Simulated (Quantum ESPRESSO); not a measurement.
## MoS₂: single-point calculation (part 2 of 2)

The same run, continued: MoS₂ (Fm-3m, 3 atoms in the cell); Kohn-Sham DFT of a periodic cell, PBEsol, DFT+U, PseudoDojo 0.4.1 SR LDA standard, spin-polarised (Quantum ESPRESSO 7.5); cutoff 1088.45 eV, 6×6×6 k-mesh, Gaussian smearing of 0.05 eV, collinear spins. The structure was built on a prototype by a generator; it need not be a known phase.

### The program's output, continued
```
     Number of occupied Hubbard levels =    4.7953

 ------ SPIN UP ------------

          k = 0.0000 0.0000 0.0000 (  4381 PWs)   bands (ev):

   -51.0538 -25.2208 -25.2208 -25.2208  -3.6881   0.6232   4.6343   4.6343
     4.6343   5.8200   5.8200  10.6944  10.6944  10.6944  13.7183  13.7183
    13.7183  15.7515  15.7515  15.7515  16.4942  20.3363  20.3363

          k = 0.1179 0.1179-0.1179 (  4411 PWs)   bands (ev):

   -51.0536 -25.2271 -25.2217 -25.2217  -3.4287   0.0129   4.7929   4.7929
     5.5980   5.7535   5.7535   9.6238  10.4521  10.4521  12.4153  13.3336
    13.3336  16.6988  16.6988  16.8252  17.6424  20.6256  20.6256

          k = 0.2357 0.2357-0.2357 (  4395 PWs)   bands (ev):

   -51.0538 -25.2398 -25.2236 -25.2236  -2.7789  -0.9446   4.8190   4.8190
     6.2058   6.2058   7.3351   7.8676   9.3611   9.3611  11.2373  13.3154
    13.3154  17.5205  18.5618  18.5618  19.2794  21.5652  21.5652

          k =-0.3536-0.3536 0.3536 (  4398 PWs)   bands (ev):

   -51.0541 -25.2461 -25.2246 -25.2246  -2.2325  -1.5318   4.7249   4.7249
     6.9684   6.9684   7.0824   8.2411   8.3376   8.3376  10.8582  13.4273
    13.4273  17.7090  19.1219  19.9907  19.9907  22.8364  22.8364

          k = 0.2357 0.0000-0.0000 (  4412 PWs)   bands (ev):

   -51.0535 -25.2273 -25.2230 -25.2230  -3.3405  -0.1263   4.8450   4.8450
     5.2760   5.9804   5.9971   9.4828  10.2639  10.2639  12.8136  12.8136
    13.6485  15.3147  17.6205  17.8425  17.8425  19.8180  21.4346

          k = 0.3536 0.1179-0.1179 (  4394 PWs)   bands (ev):

   -51.0534 -25.2366 -25.2255 -25.2251  -2.8176  -0.8343   4.6063   5.0031
     5.4752   6.3146   7.5215   8.0129   9.2740   9.6846  12.1155  13.0143
    13.3928  16.0985  18.6307  19.3596  19.4848  19.9147  22.2637

          k =-0.2357-0.4714 0.4714 (  4400 PWs)   bands (ev):

   -51.0536 -25.2439 -25.2286 -25.2259  -2.1700  -1.4955   4.2937   4.9407
     6.1150   6.9653   7.1295   8.2207   8.7389   8.9880  11.4255  13.2094
    13.2980  17.2173  18.6865  20.4745  20.6459  21.2502  22.1651

          k =-0.1179-0.3536 0.3536 (  4378 PWs)   bands (ev):

   -51.0535 -25.2418 -25.2293 -25.2246  -2.3749  -1.3110   4.3805   5.0091
     6.1477   6.5860   7.0407   8.4834   8.8887   9.0562  11.3890  13.1171
    13.3385  17.5530  18.5699  19.0542  20.4170  21.3620  22.7341

          k = 0.0000-0.2357 0.2357 (  4381 PWs)   bands (ev):

   -51.0535 -25.2333 -25.2259 -25.2225  -3.0363  -0.5950   4.6566   5.2103
     5.3566   6.1541   6.8579   8.2634   9.8696  10.0865  11.9847  12.7871
    13.4692  16.9891  17.1905  18.4676  19.0142  20.6610  21.7839

          k = 0.4714 0.0000-0.0000 (  4368 PWs)   bands (ev):

   -51.0530 -25.2402 -25.2275 -25.2275  -2.4742  -1.0849   3.8926   5.5068
     5.5068   6.3282   7.8947   8.6389   8.6389   8.6498  13.1834  13.2301
    13.2301  15.4651  18.6789  18.8081  21.1475  21.1475  22.6970

          k =-0.1179-0.5893 0.5893 (  4373 PWs)   bands (ev):

   -51.0529 -25.2437 -25.2317 -25.2285  -1.9978  -1.4495   3.4427   5.5545
     5.7893   6.9175   7.2986   7.7358   8.2605  10.0893  12.2843  13.2332
    13.4448  16.1169  19.2357  19.4179  20.4656  21.5800  21.5940

          k =-0.0000-0.4714 0.4714 (  4374 PWs)   bands (ev):

   -51.0529 -25.2391 -25.2383 -25.2270  -1.8563  -1.6510   3.7331   5.2984
     5.6711   6.5696   7.6817   8.0907   8.2612  10.4746  11.2389  13.2172
    13.2987  17.0492  18.3812  20.4025  20.5107  21.1688  21.1923

          k =-0.7071 0.0000 0.0000 (  4360 PWs)   bands (ev):

   -51.0529 -25.2466 -25.2298 -25.2298  -1.8735  -1.4494   2.9940   6.3063
     6.3063   6.5181   7.3048   7.3778   7.3778  10.7686  12.1272  13.7473
    13.7473  15.8665  18.3105  19.1695  21.5489  21.5489  21.9006

          k =-0.2357-0.4714 0.7071 (  4388 PWs)   bands (ev):

   -51.0531 -25.2405 -25.2315 -25.2266  -2.2926  -1.2988   4.0760   5.0089
     5.8892   6.7210   7.0809   8.5194   8.9647   9.1220  12.0211  12.8702
    13.5485  16.5340  18.5157  20.2245  20.4935  21.0486  21.4684

          k =-0.1179-0.3536 0.5893 (  4382 PWs)   bands (ev):

   -51.0529 -25.2413 -25.2352 -25.2280  -1.8475  -1.6617   3.9024   4.6998
     6.1551   7.0063   7.0619   8.1225   8.3988  10.2667  11.5640  12.6425
    13.7644  17.2835  17.7725  20.3386  20.4563  21.5441  22.7524

          k =-0.7071 0.2357 0.0000 (  4366 PWs)   bands (ev):

   -51.0527 -25.2428 -25.2343 -25.2300  -1.7976  -1.5852   3.4076   4.8567
     6.6986   6.8319   7.2423   7.3970   8.2004  11.0633  11.8683  12.3308
    14.0958  16.4553  18.5533  19.1565  20.6704  21.2760  22.4697

 ------ SPIN DOWN ----------

          k = 0.0000 0.0000 0.0000 (  4381 PWs)   bands (ev):

   -49.2142 -23.2263 -23.2263 -23.2263  -3.9640   0.0620   6.0047   6.0047
     6.0047  10.3228  10.3228  10.3228  14.1246  14.1246  16.2422  16.2422
    16.2422  16.5460  16.5460  16.5460  16.9674  21.0906  21.0906

          k = 0.1179 0.1179-0.1179 (  4411 PWs)   bands (ev):

   -49.2138 -23.2339 -23.2274 -23.2274  -3.7125  -0.3031   6.1727   6.1727
     6.5252   9.5861   9.7478   9.7478  14.5468  14.5468  14.5980  15.7924
    15.7924  17.5396  17.5396  17.9497  18.0601  21.1998  21.1998

          k = 0.2357 0.2357-0.2357 (  4395 PWs)   bands (ev):

   -49.2124 -23.2492 -23.2296 -23.2296  -3.0229  -1.1052   6.6317   6.6317
     7.3854   8.3596   8.7374   8.7374  14.0378  14.3643  14.3643  16.4421
    16.4421  18.3054  19.1499  19.1499  19.6293  21.7482  21.7482

          k =-0.3536-0.3536 0.3536 (  4398 PWs)   bands (ev):

   -49.2113 -23.2568 -23.2307 -23.2307  -2.1913  -1.9501   7.0489   7.0489
     7.5591   7.9658   8.1126   8.1126  14.1494  14.1494  14.4147  16.8566
    16.8566  17.7411  19.7958  20.4544  20.4544  22.7747  22.7747

          k = 0.2357 0.0000-0.0000 (  4412 PWs)   bands (ev):

   -49.2138 -23.2342 -23.2289 -23.2289  -3.6338  -0.3724   6.0168   6.0168
     7.1271   8.2974  10.2978  10.2978  14.3714  14.5254  15.0155  15.0155
    15.9186  16.4070  18.3075  18.7399  18.7399  20.4547  21.8059

          k = 0.3536 0.1179-0.1179 (  4394 PWs)   bands (ev):

   -49.2130 -23.2453 -23.2316 -23.2313  -3.1083  -0.9103   6.1990   6.2021
     6.9725   8.2857   9.6963   9.7134  14.0995  14.3490  14.7725  15.6018
    16.1045  17.0789  19.2751  19.9968  20.1170  20.3045  22.4979

          k =-0.2357-0.4714 0.4714 (  4400 PWs)   bands (ev):

   -49.2119 -23.2536 -23.2351 -23.2322  -2.3039  -1.6753   6.1042   6.5147
     6.6890   8.6316   9.0597   9.2331  14.2911  14.3742  14.4709  16.1993
    16.3762  17.8138  19.1347  20.8936  20.9470  21.3776  22.5283

          k =-0.1179-0.3536 0.3536 (  4378 PWs)   bands (ev):

   -49.2122 -23.2510 -23.2359 -23.2307  -2.5683  -1.4431   5.8332   7.0698
     7.2654   7.8025   8.5289   9.8428  13.8280  14.6356  14.8073  15.9876
    16.2570  18.2759  18.8766  19.6538  20.8158  21.7673  23.0635

          k = 0.0000-0.2357 0.2357 (  4381 PWs)   bands (ev):

   -49.2132 -23.2413 -23.2320 -23.2283  -3.3193  -0.7418   5.9003   6.6681
     7.4749   8.2490   8.6265  10.2810  13.8310  14.9057  15.0308  15.0814
    16.1613  17.7773  18.0340  19.0527  19.7902  20.9412  22.0916

          k = 0.4714 0.0000-0.0000 (  4368 PWs)   bands (ev):

   -49.2130 -23.2499 -23.2341 -23.2341  -2.8228  -1.0102   5.6250   6.0797
     6.0797   9.6511   9.9744   9.9744  13.7669  14.9859  14.9859  15.0227
    15.7107  16.8063  19.0899  19.5926  21.7665  21.7665  22.8632

          k =-0.1179-0.5893 0.5893 (  4373 PWs)   bands (ev):

   -49.2126 -23.2535 -23.2386 -23.2352  -2.3154  -1.3669   4.9057   6.1266
     6.2824   9.3785   9.6285  10.8210  13.9143  14.7839  14.9693  15.2236
    15.7121  17.6133  19.2008  19.8762  20.7646  21.7703  21.7768

          k =-0.0000-0.4714 0.4714 (  4374 PWs)   bands (ev):

   -49.2125 -23.2472 -23.2460 -23.2335  -1.9256  -1.8259   5.0551   6.2883
     6.7966   8.4077   9.3829  10.7319  13.9452  15.0818  15.2645  15.3770
    15.5085  17.8490  18.8190  20.8430  20.8766  21.0257  21.5130

          k =-0.7071 0.0000 0.0000 (  4360 PWs)   bands (ev):

   -49.2125 -23.2577 -23.2368 -23.2368  -2.2887  -1.2615   4.4277   6.1331
     6.1331   9.7115   9.7115  11.6408  13.3783  14.5747  15.3628  15.3628
    15.5314  17.7718  18.2523  19.5669  21.5989  21.5989  22.2717

          k =-0.2357-0.4714 0.7071 (  4388 PWs)   bands (ev):

   -49.2126 -23.2495 -23.2383 -23.2329  -2.5515  -1.3138   5.6924   5.8917
     6.8931   8.6391   9.4738  10.1748  13.9470  14.7725  15.0356  15.4932
    15.6871  17.7140  18.8828  20.4734  20.9810  21.4458  21.8507

          k =-0.1179-0.3536 0.5893 (  4382 PWs)   bands (ev):

   -49.2124 -23.2497 -23.2425 -23.2344  -1.9105  -1.8421   5.3413   5.6216
     7.5786   7.8452   9.7026  10.5411  14.3920  14.4893  14.9918  15.6264
    15.7528  18.1995  18.2052  20.5087  20.5679  21.8921  23.0228

          k =-0.7071 0.2357 0.0000 (  4366 PWs)   bands (ev):

   -49.2127 -23.2519 -23.2415 -23.2367  -2.0521  -1.5470   4.7296   5.6494
     6.9278   8.6733   9.8110  11.3964  14.2622  14.5720  14.8256  15.3587
    15.6501  17.8251  19.0419  19.2025  20.7469  21.4835  22.5943

     the Fermi energy is    11.2427 ev

!    total energy              =    -184.62407072 Ry
     estimated scf accuracy    <       0.00000002 Ry
     smearing contrib. (-TS)   =      -0.00009524 Ry
     internal energy E=F+TS    =    -184.62397548 Ry

     The total energy is F=E-TS. E is the sum of the following terms:
     one-electron contribution =     -47.92360986 Ry
     hartree contribution      =      35.49964385 Ry
     xc contribution           =     -33.31173650 Ry
     ewald contribution        =    -139.24283183 Ry
     Hubbard energy            =       0.35455886 Ry

     total magnetization       =     2.14 Bohr mag/cell
     absolute magnetization    =     3.91 Bohr mag/cell

     convergence has been achieved in   9 iterations

     Forces acting on atoms (cartesian axes, Ry/au):

     atom    1 type  1   force =     0.00000000    0.00000000    0.00000000
     atom    2 type  2   force =     0.00000000   -0.00000000   -0.00000000
     atom    3 type  2   force =     0.00000000    0.00000000   -0.00000000

     Total force =     0.000000     Total SCF correction =     0.000000

     Computing stress (Cartesian axis) and pressure

          total   stress  (Ry/bohr**3)                   (kbar)     P=       34.77
   0.00023634  -0.00000000  -0.00000000           34.77       -0.00       -0.00
  -0.00000000   0.00023634  -0.00000000           -0.00       34.77       -0.00
  -0.00000000  -0.00000000   0.00023634           -0.00       -0.00       34.77

=------------------------------------------------------------------------------=
   JOB DONE.
=------------------------------------------------------------------------------=
```

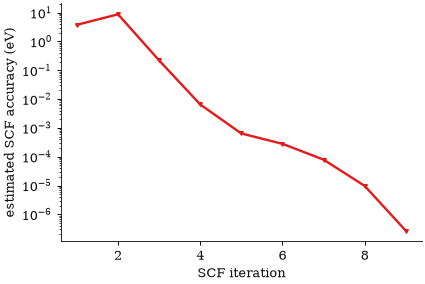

**Figure 1.** Convergence of the self-consistent field: estimated SCF accuracy against the iteration. The field takes 9 iterations in all.

This output came from the following input.

### Input file
```
&CONTROL
  calculation = 'scf'
  prefix = 'pwscf'
  outdir = './tmp'
  pseudo_dir = './pseudo'
  tprnfor = .true.
  tstress = .true.
  disk_io = 'nowf'
/
&SYSTEM
  ibrav = 0
  nat = 3
  ntyp = 2
  ecutwfc = 80
  nbnd = 23
  input_dft = 'pbesol'
  occupations = 'smearing'
  smearing = 'gaussian'
  degauss = 0.00367493
  nspin = 2
  starting_magnetization(1) = 0.1429
  starting_magnetization(2) = 0
/
&ELECTRONS
  conv_thr = 1.2d-07
  electron_maxstep = 100
  mixing_beta = 0.7
  mixing_ndim = 20
/
ATOMIC_SPECIES
Mo    95.9500 Mo.upf
S     32.0600 S.upf
CELL_PARAMETERS angstrom
   0.0000000000    2.9959514200    2.9959514200
   2.9959514200    0.0000000000    2.9959514200
   2.9959514200    2.9959514200    0.0000000000
ATOMIC_POSITIONS crystal
Mo     0.0000000000    0.0000000000    0.0000000000
S      0.2500000000    0.2500000000    0.2500000000
S      0.7500000000    0.7500000000    0.7500000000
K_POINTS automatic
6 6 6 0 0 0
HUBBARD {ortho-atomic}
U Mo-4d 7.0
```

Launched with:
```bash
OMP_NUM_THREADS=1 mpirun -n 2 pw.x -nk 2 -in pw.in > pw.out
```

### Results in brief

| quantity | value |
| --- | --- |
| outcome | converged |
| space group (tolerance 0.01 Å) | Fm-3m (225) |
| electrons treated | 26 |
| free energy | −2511.9384 eV |
| Fermi energy | 11.243 eV |
| gap on the k-point mesh | none (metallic) |
| net moment of the cell | 2.14 μB |
| integrated absolute moment | 3.91 μB |
| pressure | 3.48 GPa |
| largest force (length of the vector) | under 0.001 eV/Å |
| hardware | 2 threads of Arm Neoverse V2, 24 GiB of memory available, shared host |
| wall time | 23 s (CPU time 47 s) |
| peak memory | 0.3 GiB |

### Remarks

Further notes kept with the run: potentials made for another functional. Points of doubt noted for this run: coarse mesh; potentials made for another functional.
